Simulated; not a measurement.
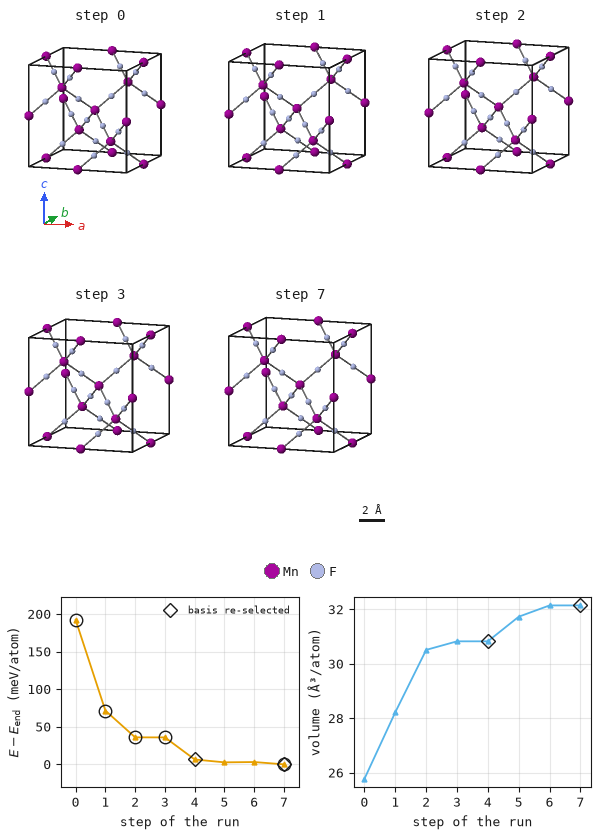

Frames of a relaxation of crystalline MnF₂ (a generated structure, set up in Fd-3m) (coarse preliminary run), marked on the history of the run. A ball-and-stick model of the conventional cell (4 times the calculation's cell), seen slightly off an axis. Lengths and directions refer to the drawn axes.

These are results of DFT PBE, scalar-relativistic, plane waves, PAW, not measurements. Settings: plane-wave cutoff 420 eV; k-point mesh 4 × 4 × 4; occupations gaussian; smearing width 0.1 eV; collinear spin; cell and atoms relaxed; force threshold 0.04 eV/Å; at most 70 steps.

Q: Describe the path.

A: After 5 accepted moves (7 points after the start) the energy has fallen by 192 meV per atom. Pressure: 11.64 GPa at the start and 0.05 GPa at the end. At 2 points the geometry stayed and the basis and grid were re-selected for the new cell (energy shift of 29.4 meV per atom at most each time). No atom moves by more than 0.005 Å relative to the cell. Cell: a = b = c 8.521 → 9.172 Å (+7.6 %). Volume +24.7 %. Near-neighbour distances that change, for instance: F–Mn 1.845 → 1.986 Å. The space group stays Fd-3m (No. 227). Energy changes below include the shifts from bases selected anew. From step 0 to 1: volume +9.5 %, energy −121 meV per atom. From step 1 to 2: volume +8.1 %, energy −35.6 meV per atom. From step 2 to 3: volume +1.0 %, energy −0.1 meV per atom. From step 3 to 7: volume +4.3 %, energy −35.9 meV per atom.

| step | E − E(0), meV/atom | pressure, GPa | volume, Å³/atom | note |
| --- | --- | --- | --- | --- |
| 0 | 0.00 | 11.64 | 25.777 |  |
| 1 | -120.76 | 5.15 | 28.224 |  |
| 2 | -156.35 | 0.58 | 30.514 |  |
| 3 | -156.41 | 0.02 | 30.829 |  |
| 4 | -185.80 | 1.56 | 30.829 | same geometry, new basis |
| 5 | -189.61 | 0.46 | 31.733 |  |
| 6 | -189.20 | 0.01 | 32.148 |  |
| 7 | -192.28 | 0.05 | 32.148 | same geometry, new basis |

Run time: the PBE cell relaxation behind this (6 atoms in its input) needed 96 s of wall time on one thread of Arm Neoverse V1, with a peak memory of 0.45 GiB. Launch command: `dft run input.yaml --threads 1 --pin off --max-ram 2560MiB --backend cpu --events-out ev --progress --plain --runs-dir out`. The host was shared with other jobs. The program was a development build.
